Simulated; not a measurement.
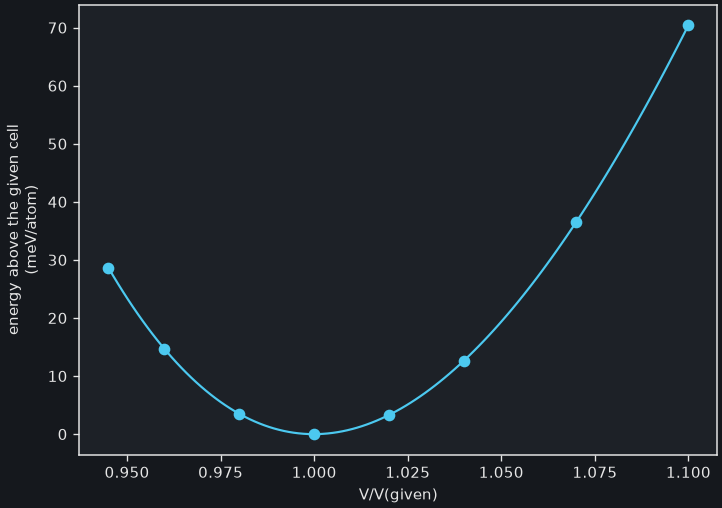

The plot gives the computed energy above the given cell against V/V(given).

How it was computed, with an electronic-structure code: plane-wave density functional theory, PAW datasets, Gaussian smearing 0.05 eV: equation of state, the given cell scaled in volume with shape and atoms relaxed at each volume (as far as symmetry leaves them free); third-order Birch-Murnaghan fit. Level: PBE, no spin polarisation.

### For which of these solids was it computed?
A. ThGe₂Rh₂, I4/mmm (No. 139), 18.4 Å³/atom
B. ThIr₂, Fd-3m (No. 227), 19.1 Å³/atom
C. ThB₆, Pm-3m (No. 221), 9.9 Å³/atom

A, ThGe₂Rh₂: energy above the given cell from 0.00 meV/atom to 70.45 meV/atom, V0 18.38 Å³/atom, B0 148 GPa. The others give: ThIr₂, energy above the given cell from 0 meV/atom to 102 meV/atom, V0 19.07 Å³/atom, B0 203 GPa; ThB₆, energy above the given cell from 0.00 meV/atom to 52.46 meV/atom, V0 9.912 Å³/atom, B0 197 GPa.

Run times: 24 of the runs behind this (inputs of 5 to 7 atoms) took 2.8 to 47 s of wall time each (median 4 s), on 4 threads of Arm Neoverse V1. The hosts were shared with other jobs. The program was a development build.
